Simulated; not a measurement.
Here is a crystal structure:

```
CELL_PARAMETERS angstrom
5.14900 0.00000 0.00000
-2.57450 4.45917 0.00000
0.00000 0.00000 13.64199
ATOMIC_POSITIONS crystal
Ti 0.00000 0.00000 0.34613
Ti 0.66667 0.33333 0.48721
Ti 0.33333 0.66667 0.32054
Ti 0.66667 0.33333 0.17946
O 0.31282 0.00000 0.25000
O 0.00000 0.31282 0.25000
O 0.68718 0.68718 0.25000
O 0.02052 0.66667 0.41667
O 0.33333 0.35385 0.41667
O 0.64615 0.97948 0.41667
Ti 0.66667 0.33333 0.67946
Ti 0.33333 0.66667 0.82054
Ti 0.00000 0.00000 0.65387
Ti 0.33333 0.66667 0.51279
O 0.97948 0.33333 0.58333
O 0.66667 0.64615 0.58333
O 0.35385 0.02052 0.58333
O 0.68718 0.00000 0.75000
O 0.00000 0.68718 0.75000
O 0.31282 0.31282 0.75000
Ti 0.33333 0.66667 0.01279
Ti 0.00000 0.00000 0.15387
Ti 0.66667 0.33333 0.98721
Ti 0.00000 0.00000 0.84613
O 0.64615 0.66667 0.91667
O 0.33333 0.97948 0.91667
O 0.02052 0.35385 0.91667
O 0.35385 0.33333 0.08333
O 0.66667 0.02052 0.08333
O 0.97948 0.64615 0.08333
```

Interpret the file: composition, symmetry and coordination.

Chemical formula Ti2O3. The symmetry is that of R-3c (No. 167), on a rhombohedral (trigonal R) lattice. Among the common structure types it is corundum. Atoms per cell: 30 (12 Ti, 18 O). About every Ti there are six O and one Ti (2.02 to 2.08 Å to O, 2.62 Å to Ti). The coordination shell of O holds four Ti at 2.02 to 2.08 Å. Some metal-metal contacts may not be counted. The bonds build a three-dimensional framework.

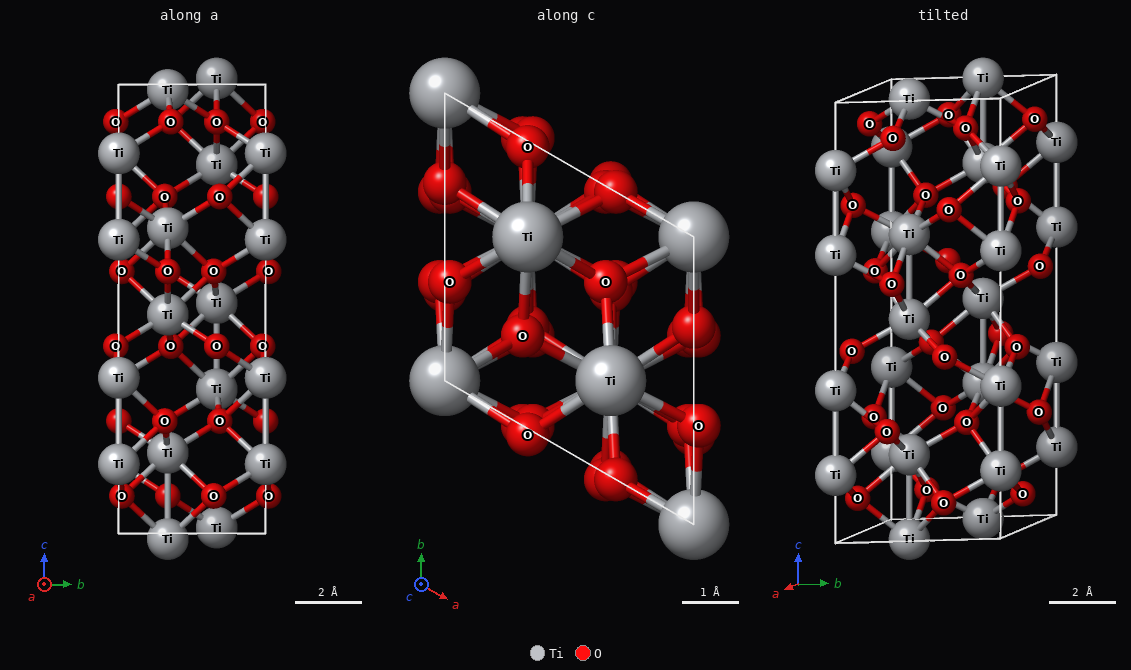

The figure gives a ball-and-stick picture of the atoms, viewed along the a axis, along the c axis and slightly off an axis. Thin lines show the conventional unit cell, with boundary atoms drawn in all their periodic places.

The initial geometry was a structure as deposited in the Crystallography Open Database. Earlier steps of the study may have refined or changed the cell and positions. It went into a calculation with the program.

Time and hardware: the run behind this (10 atoms in its input) took 67 s of wall time on 4 threads of Intel Xeon Platinum 8259CL (Skylake/Cascade Lake), with a peak memory of 1.4 GiB. The command was `dft run input.yaml --threads 4 --pin off --max-ram 8192MiB --backend cpu --events-out ev --progress --plain --runs-dir out`. The host was shared, so the time is rough. The program was a development build.
